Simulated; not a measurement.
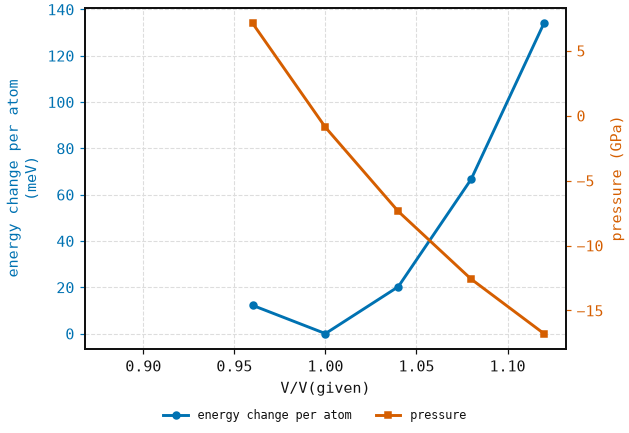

The plot gives the computed energy change per atom and pressure against V/V(given) for Mo, space group Pm-3m (No. 221).

Cell as given: a = 2.618 Å, b = 2.618 Å, c = 2.618 Å, α = 90.00°, β = 90.00°, γ = 90.00°; 1 atom.

Method: plane-wave DFT, scalar-relativistic PAW made under PBE with cores redone for the functional, no dispersion; the given relaxed cell is scaled uniformly, energy at zero smearing counts from the unscaled cell, pressure at the given Fermi-Dirac smearing is positive in compression. Level: RPBE, no spin polarisation.

| setting | value |
| --- | --- |
| wave cutoff | 420 eV |
| smearing width | 0.1 eV |
| k mesh | 13×13×13 |

V(given) is 17.94 Å³/atom.

The points at V/V(given) 0.88 and 0.92 are left out of the plot. What values does the calculation give there?

| V/V(given) | energy change per atom (meV) | pressure (GPa) |
| --- | --- | --- |
| 0.88 | 167 | 29.39 |
| 0.92 | 65 | 17.05 |

Cost: 7 timed runs behind this (RPBE equation of state) took 0.68 to 0.97 s of wall time each (median 0.71 s), on 2 threads (processor not recorded). The program was a development build.
